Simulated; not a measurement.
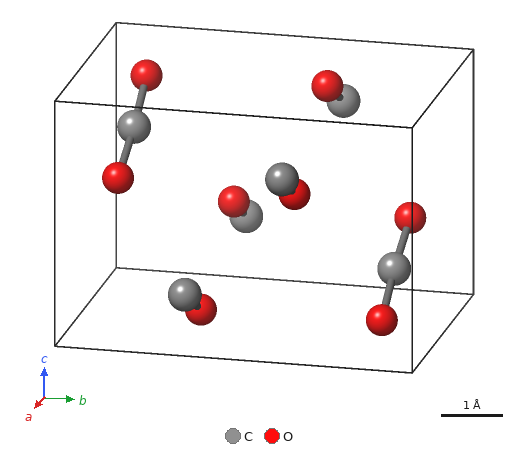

A ball-and-stick rendering, viewed from a general direction. Lines trace the edges of the conventional unit cell.

Cell constants: a = 4.34 Å, b = 6.11 Å, c = 4.29 Å, α = 90.00°, β = 90.00°, γ = 90.00°.

Pairs joined by sticks: C–O up to 1.65 Å (cut-off distances).

Q: What is the formula unit?

A: CO2. The cell holds 4 C, 8 O, counting shared atoms by their share.

Q: Which space group does it belong to?

A: Pbcn (No. 60), with C on 4c and O on 8d.

Q: What does the coordination shell of O look like?

A: Each O has one C at about 1.2 Å.

Q: Describe the coordination of C.

A: Each C has two O in a linear arrangement at about 1.2 Å.

Q: What is the dimensionality of the bonded network?

A: The bonds build separate CO2 groups.

The cell started as a structure as deposited in the Crystallography Open Database. Earlier steps of the study may have refined or changed the cell and positions. It went into a calculation with the program.

Timing: the run behind this (12 atoms in its input) took 2 min of wall time on one thread of Intel Xeon Platinum 8259CL (Skylake/Cascade Lake), with a peak memory of 0.91 GiB. The host was shared, so the time is rough. The program was a development build.
